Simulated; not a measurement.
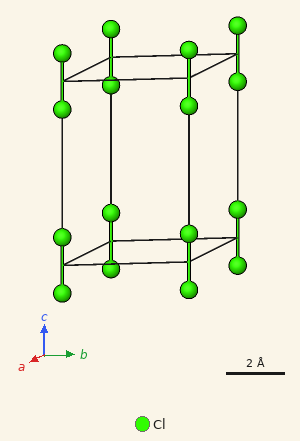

Lattice vibrations of crystalline Cl (a generated structure), space group P6/mmm (No. 191), at the zone centre. The picture is a ball-and-stick view of the cell of the calculation, seen slightly off an axis.

Theory: DFT PBE, scalar-relativistic, plane waves, PAW. (plane-wave cutoff 420 eV; k-point mesh 9 × 9 × 6; occupations fixed; no spin polarisation)

Frequencies are those without the non-analytic (LO–TO) term.

Question: Which optical modes does it have, at what frequencies, and is it stable there?

Answer: The calculation's cell holds 2 atoms, so there are 3 optical modes, in 2 levels. The optical modes span E₁g + A₁g. One level is unstable (imaginary frequency).

| level | symmetry | frequency (cm⁻¹) | activity |
| --- | --- | --- | --- |
| 1 | E₁g | 35i | Raman-active |
| 2 | A₁g | 540 | Raman-active |

The modes drawn as arrows (one member of each degenerate set):

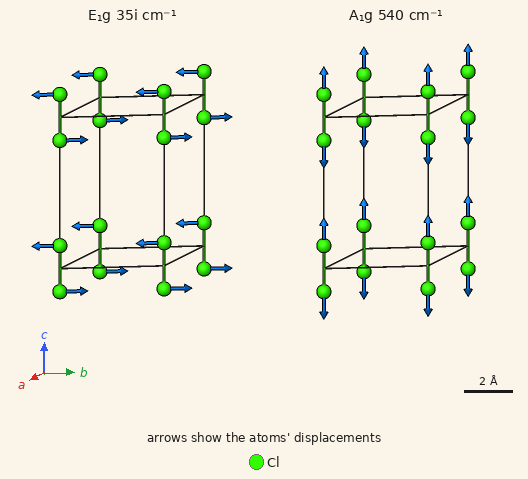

Time and hardware: the PBE phonon run behind this took 2.9 min on one thread of Intel Xeon Platinum 8488C (Sapphire Rapids), with a peak memory of 0.93 GiB. The host was shared, and the program was a development build.
